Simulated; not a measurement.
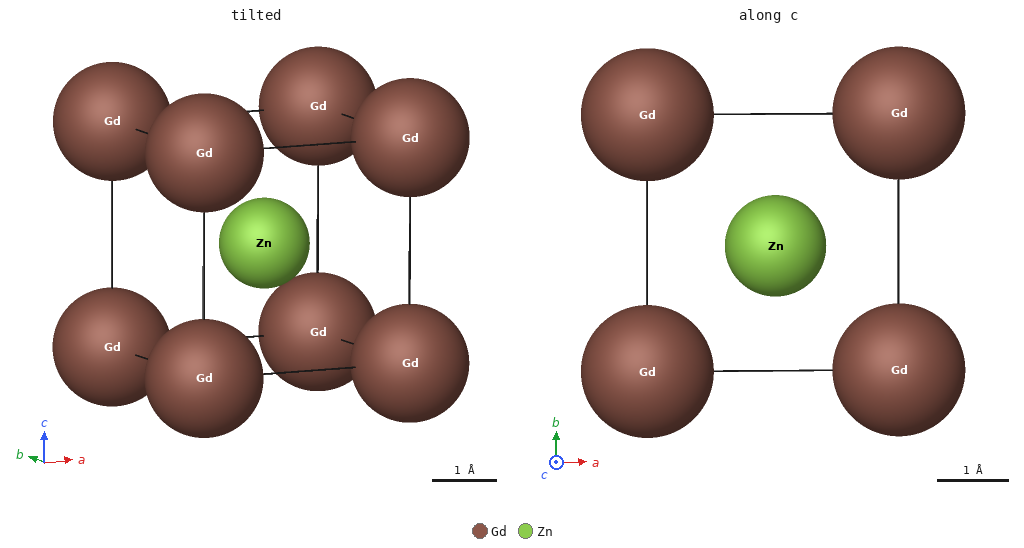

We look at a spheres-only model of the crystal slightly off an axis and along the c axis. One unit cell is framed, with atoms on its boundary repeated.

The cell is given by a = 3.55 Å, b = 3.63 Å, c = 3.60 Å, α = 90.25°, β = 89.59°, γ = 89.62°.

Q: Determine the stoichiometry.

A: GdZn. The cell holds 1 Gd, 1 Zn, counting shared atoms by their share.

Q: Which higher symmetry does the arrangement come close to?

A: It is a distorted form of a primitive cubic structure, space group Pm-3m (No. 221) within 0.25 Å: caesium chloride (CsCl, B2) type.

Provenance: a structure type known for this compound. The cell was then strained or its atoms displaced on purpose. It was set up as input for a calculation with the program.

A run of the r2SCAN single point behind this (2 atoms in its input) was stopped at its time limit after 4.5 min of wall time on 2 threads of Arm Neoverse V2, with a peak memory of 1.4 GiB. The host was shared, so the time is rough. The program was a development build.
